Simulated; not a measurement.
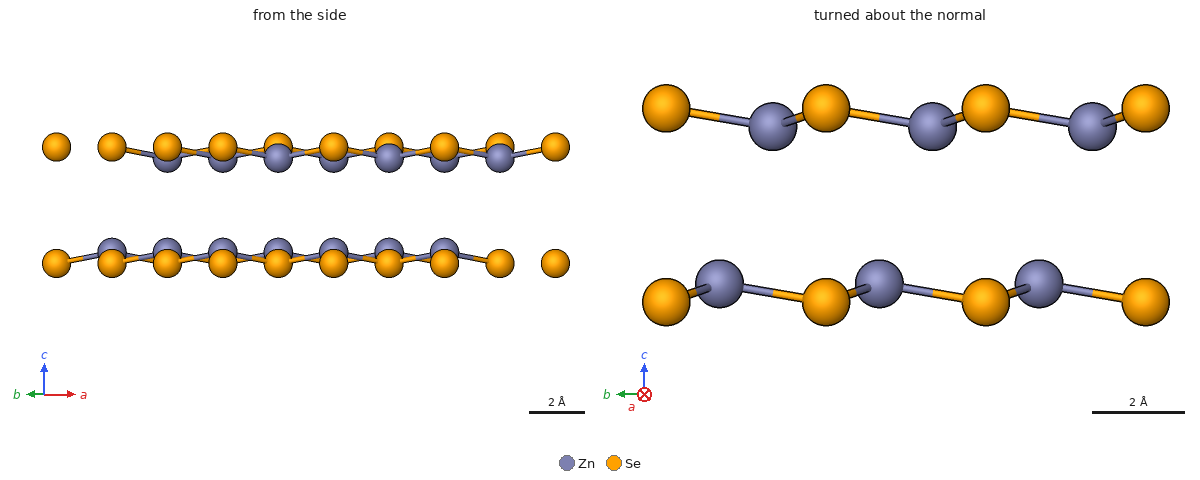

A ball-and-stick picture of a periodic slab, seen from the side and turned about the normal. The surface normal points up in side views; the vacuum is left out. 3×3 cells are drawn in the plane, with atoms at the edges repeated.

The cell holds 2 Zn, 2 Se.

**Give the thickness from the bottom atom to the top atom.**

About 4.2 Å from the lowest to the highest atom.

**How are the atoms coordinated and connected?**

Each Zn has three Se at about 2.4 Å. Each Se has three Zn at about 2.4 Å. The contacts within bonding distance build ZnSe layers parallel to the surface.

Starting structure: a structure type filled with these elements by a generator (whether the compound takes this form wasn't checked). This is the structure after a relaxation with DFT PBE+D3(BJ), scalar-relativistic, plane waves, PAW.

Time and hardware: the PBE+D3(BJ) cell relaxation behind this (4 atoms in its input) needed 2.6 min of wall time on one thread of Intel Xeon at 2.5 GHz (Skylake/Cascade Lake), with a peak memory of 0.72 GiB. The host was shared, and the program was a development build.
